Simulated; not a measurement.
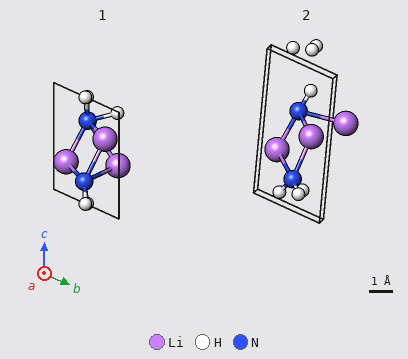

Two geometries of solid Li3H3N2 (built on the K3Cu3P2-166 type type), drawn at one scale. One is the start of a relaxation, the other its converged end. A ball-and-stick model of the cell of the calculation, reduced to other axes, seen along the a axis. Lengths and directions refer to the drawn axes.

Theory: DFT, PBEsol, plane waves, PAW. (plane-wave cutoff 420 eV; k-point mesh 6 × 6 × 6; occupations fermi dirac; smearing width 0.05 eV; no spin polarisation; cell and atoms relaxed; force threshold 0.01 eV/Å; at most 120 steps)

Which one is relaxed?

Answer. Structure 2 is the relaxed one. Case: shaken. The energy falls by 302 meV per atom in 32 accepted moves (38 points after the start). The largest force component goes from 0.64 to 0.0012 eV/Å. Pressure: −0.86 GPa at the start and 0.00 GPa at the end. The line search rejected the trial steps at points 16, 24 of the run, counted from 0. At 4 points the geometry stayed and the basis and grid were re-selected for the new cell (energy shift of 27.7 meV per atom at most each time). A Li atom moves most relative to the cell: 1.39 Å along [2 3 3]. Largest moves by element: Li 1.39 Å, H 1.17 Å, N 0.85 Å. The volume changes by +33.8 %, with a 3.596 → 3.502 Å (−2.6 %), b 3.607 → 3.646 Å (+1.1 %), c 4.646 → 6.325 Å (+36.1 %), α 110.6° → 105.2°, β 91.1° → 95.6°, γ 119.8° → 121.5°. Among the contacts that change: H–N 1.358 → 3.197 Å, H–N 1.368 → 2.889 Å, H–N 1.445 → 2.940 Å, Li–N 2.426 → 3.786 Å. Near contacts open, among them: Li–N (2.35 → 3.56 Å), Li–N (2.43 → 3.79 Å). Bond angles that change, for instance: Li–N–H 150.2° → 171.8°, N–Li–N 96.9° → 117.9°, N–Li–N 94.4° → 114.6°. The space group stays P1 (No. 1).

Run time: the PBEsol relaxation behind this (8 atoms in its input) took 1.9 min of wall time on 4 threads of Arm Neoverse V1, with a peak memory of 0.54 GiB. Command: `dft run input.yaml --threads 4 --pin off --max-ram 4608MiB --backend cpu --events-out ev --progress --plain --runs-dir out`. The host was shared with other jobs. The program was a development build.
